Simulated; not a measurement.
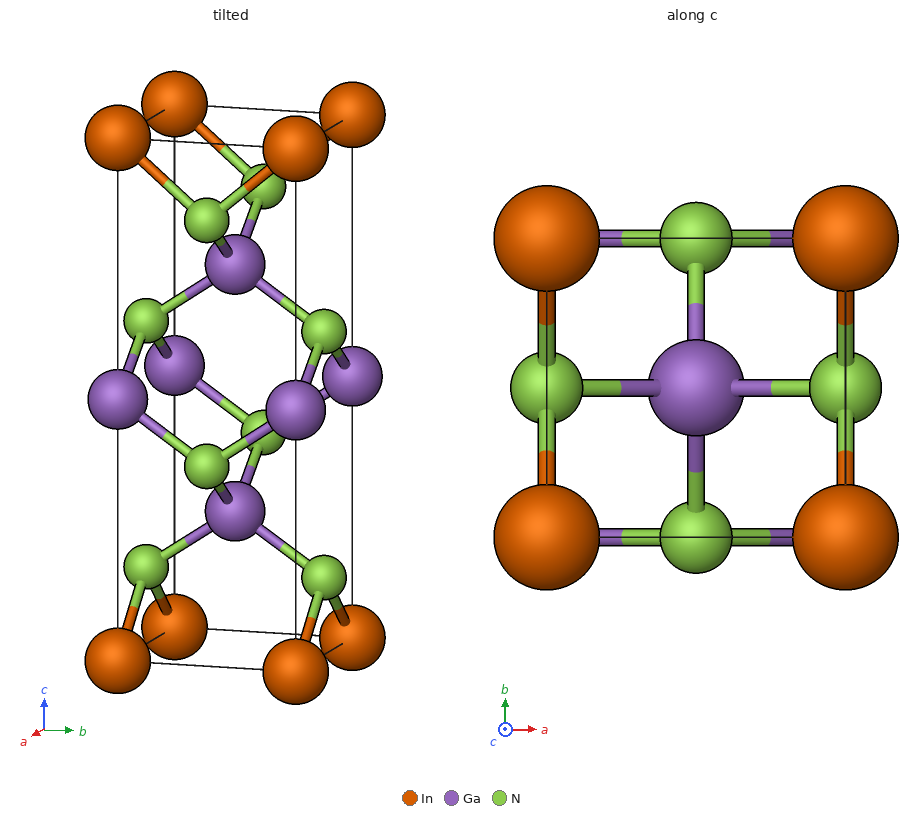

Ball-and-stick drawing of the structure, looking slightly off an axis and along the c axis. The box is the conventional unit cell; atoms on or close to its faces, edges and corners are drawn wherever they repeat. Cell: a = 3.29 Å, b = 3.29 Å, c = 9.40 Å, α = 90.00°, β = 90.00°, γ = 90.00°.

Provenance: a structure type filled with these elements by a generator (whether the compound takes this form wasn't checked). Earlier steps of the study, as a rule a relaxation of our own, may have changed the cell and positions, so they can lie some per cent off the listed ones. A calculation with the program used it as input.

Question: What is this?

Answer: The stoichiometry is InGa₃N₄. Space group P-4m2 (No. 115), lattice primitive tetragonal. The cell has 8 atoms, namely 1 In, 3 Ga, 4 N. Each In atom has four N in a distorted tetrahedral arrangement at about 2.2 Å around it. Ga is linked to four N in a tetrahedral arrangement at about 2.0 Å. N takes two kinds of site: 2g with two In and two Ga in a distorted tetrahedral arrangement (about 2.2 Å to In, 2.0 Å to Ga); 2g with four Ga in a tetrahedral arrangement at about 2.0 Å. The bonds build a three-dimensional framework.

Level of theory and settings: DFT PBE, scalar-relativistic, plane waves, PAW, E_cut = 420 eV, an 8×8×4 mesh of k-points, Gaussian smearing of 0.02 eV, no spin polarisation.

Question: Classify it as metallic or gapped, with the value.

Answer: A semiconductor at this level, with a gap of 0.74 eV, direct.

Question: Give the Bader charge of each element.

Answer: In +1.43 e; Ga +1.53 e; N -1.53 to -1.49 e.

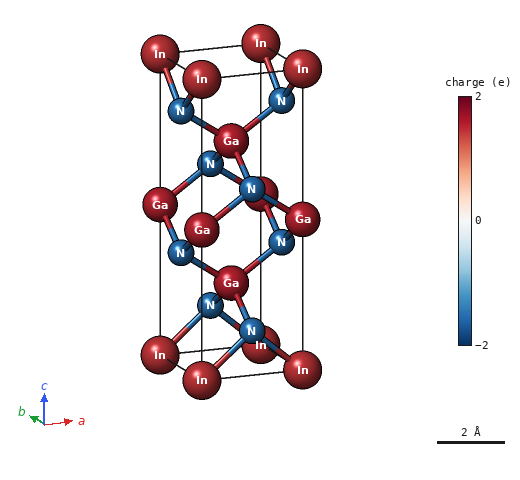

The atoms coloured by those charges. The run's cell of 8 atoms is drawn.

Question: Is this an equilibrium geometry for the method given?

Answer: Yes. All forces vanish to within 0.01 eV/Å. The pressure is 0.0 GPa, close to zero.

Run time: the PBE single point behind this (8 atoms in its input) took 5.9 min on one thread of Intel Xeon at 2.5 GHz (Skylake/Cascade Lake), with a peak memory of 0.69 GiB. The command was `dft run input.yaml --threads 1 --pin off --max-ram 2560MiB --backend cpu --events-out ev --progress --plain --runs-dir out`. The host was shared, and the program was a development build.
